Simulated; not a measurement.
System: NiAs-type GaN, space group P6_3/mmc (No. 194), 4 atoms in the cell, relaxed with r2SCAN.

```xyz
4
Lattice="2.9672 0.0000 0.0000 -1.4836 2.5697 0.0000 0.0000 0.0000 5.0329" Properties=species:S:1:pos:R:3 pbc="T T T"
Ga    0.0000    0.0000    0.0000
Ga    0.0000    0.0000    2.5165
N     0.0000    1.7131    1.2582
N     1.4836    0.8566    3.7747
```

Computed with an electronic-structure code: PBE, built-in PAW set, no spin polarisation, no spin-orbit coupling, 12×12×6 k mesh, 420 eV cutoff.

Predict the main features of the band structure. The path is Γ–M–K–Γ–A–L–H–A|L–M|H–K.

A semiconductor. The gap along this path is 1.33 eV and indirect, from the valence-band top between Γ and M to the conduction-band bottom at K; the smallest direct gap is 1.77 eV, at Γ. The direct gaps are 1.77 eV at Γ, 4.66 eV at A and 3.91 eV at M.

LDA, GGA and most meta-GGA functionals understate gaps. The cell is at 8 GPa in this functional. The usual form of GaN is wurtzite.

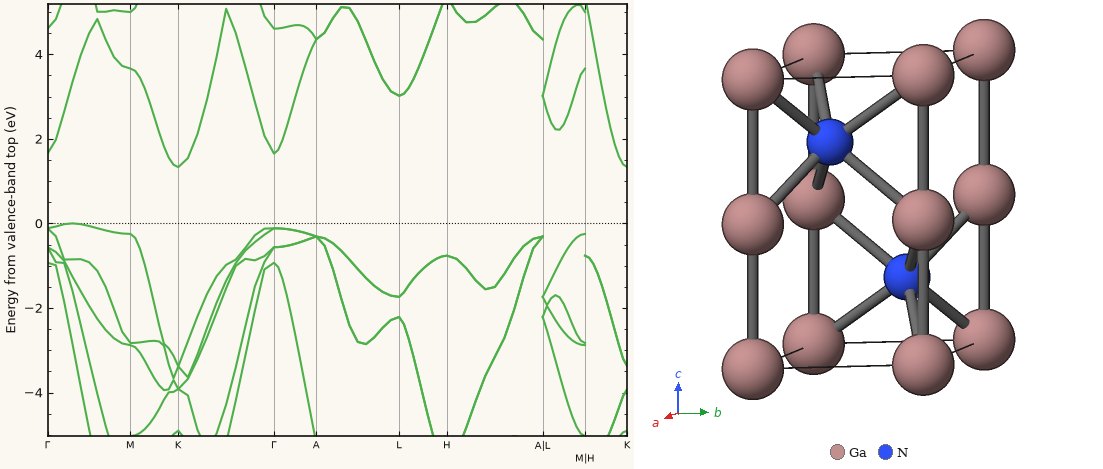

Band structure, beside the structure. Energies are counted from the top of the valence band.

The PBE band structure behind this (4 atoms in its input) took 1.2 s on 2 threads (processor not recorded). The program was a development build.
